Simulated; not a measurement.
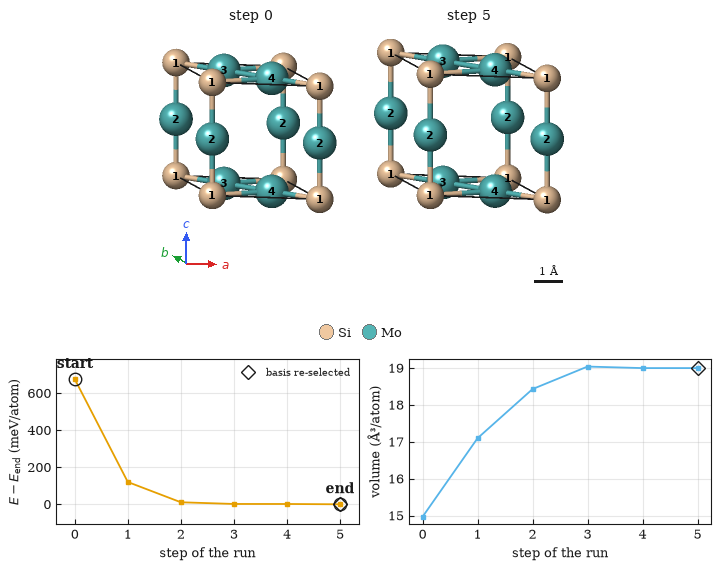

First and last geometry of a relaxation of solid SiMo3 (built on the Li3N type) (coarse preliminary run), with the history of the run. Style: ball-and-stick. Shown: the cell of the calculation, slightly off an axis.

Case: Li3N type (P6/mmm, No. 191).

The calculation used DFT r2SCAN, scalar-relativistic, plane waves, PAW.

Input file:
```yaml
crystal:
  lattice:
    - [4.0309112613, 0.0, 0.0]
    - [-2.0154556307, 3.4908715528, 0.0]
    - [0.0, 0.0, 4.2542085443]
  atoms:
    - { symbol: Si, position: [0.0, 0.0, 0.0] }
    - { symbol: Mo, position: [0.0, 0.0, 0.5] }
    - { symbol: Mo, position: [0.3333333333, 0.6666666667, 0.0] }
    - { symbol: Mo, position: [0.6666666667, 0.3333333333, 0.0] }
basis:
  ecutwfc: 500
kpoints:
  mp_grid: { grid: [6, 6, 4] }
hamiltonian:
  xc: r2scan
scf:
  occupations: { method: gaussian, width: 0.1 }
  lower_state_search: "off"
output:
  forces: true
  stress: true
  eigenvalues: true
relax:
  adjacent_minimum: "off"
  f_tol: 0.04
  max_steps: 70
  cell: { stress_tol: 0.4 }
```

Launched with:
```bash
dft run input.yaml --threads 1 --pin off --max-ram 3072MiB --backend cpu --events-out ev --progress --plain --runs-dir out
```

What do the curves and the structures tell?

Answer. It converged. The energy falls by 676 meV per atom in 4 accepted moves (5 points after the start). All forces vanish by symmetry, so only the cell relaxes. Pressure: 64.56 GPa at the start and 0.03 GPa at the end. The SCF was repeated once at an unchanged geometry on a basis and grid sized afresh for the cell, which shifted the energy by 1.7 meV per atom at most. The atoms keep their places relative to the cell (all moves are under 0.005 Å). The drawn cell changes as follows: a = b 4.031 → 4.384 Å (+8.8 %), c 4.254 → 4.564 Å (+7.3 %); the volume changes by +26.9 %. Near-neighbour distances that change, for instance: Mo3–Mo4 2.327 → 2.531 Å, Si1–Mo3 2.327 → 2.531 Å, Si1–Mo2 2.127 → 2.282 Å. The space group stays P6/mmm (No. 191).

```tsv
step	E − E(0), meV/atom	pressure, GPa	volume, Å³/atom	note
0	0.00	64.56	14.966	
1	-555.55	21.73	17.095	
2	-664.97	5.40	18.428	
3	-674.09	-0.44	19.038	
4	-674.25	0.00	18.997	
5	-675.90	0.03	18.997	same geometry, new basis
```

Time and hardware: the r2SCAN cell relaxation behind this (4 atoms in its input) took 38 s (wall time) on one thread of Arm Neoverse V2, with a peak memory of 0.51 GiB. The host was shared with other jobs. The program was a development build.
